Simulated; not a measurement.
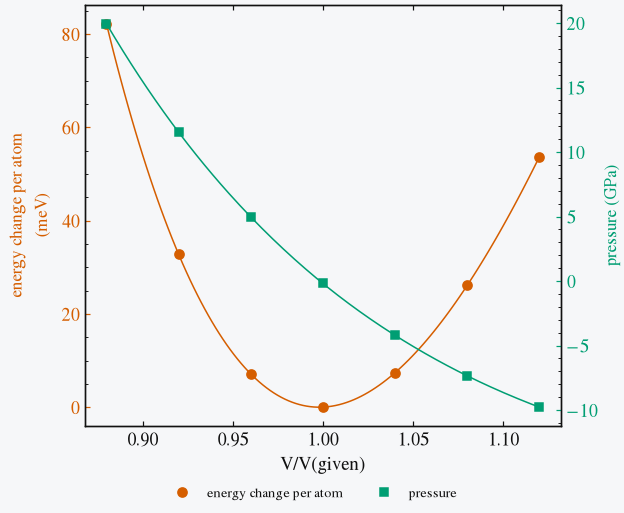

**Figure.** Energy change per atom and pressure against V/V(given) for Cu, space group P6_3/mmc (No. 194).

V(given) is 12.73 Å³/atom.

A third-order Birch–Murnaghan fit gives V0 = 12.70 Å³/atom, B0 = 115 GPa and B′ = 5.1. The energy change per atom is 82.21 meV at V/V(given) 0.88 and 53.70 meV at 1.12; the lowest computed point is at V/V(given) 1.00 (0.00 meV). The pressure falls from 19.95 GPa at V/V(given) 0.88 to −9.78 GPa at 1.12, and changes sign near 1.00.

Calculation: plane-wave DFT, scalar-relativistic PAW made under PBE with cores redone for the functional, no dispersion; the given relaxed cell is scaled uniformly, energy at zero smearing counts from the unscaled cell, pressure at the given Fermi-Dirac smearing is positive in compression. Level: BLYP, no spin polarisation.

```csv
setting,value
wave cutoff,420 eV
smearing width,0.1 eV
k mesh,15×15×8
```

Cell as given: a = 2.617 Å, b = 2.617 Å, c = 4.290 Å, α = 90.00°, β = 90.00°, γ = 120.00°; 2 atoms.

Time and hardware: 7 timed runs behind this (BLYP equation of state; inputs of 2 atoms) took 1.1 to 1.8 s of wall time each (median 1.3 s), on 2 threads of Intel Xeon Platinum 8559C (Emerald Rapids). The hosts were shared, and the program was a development build.
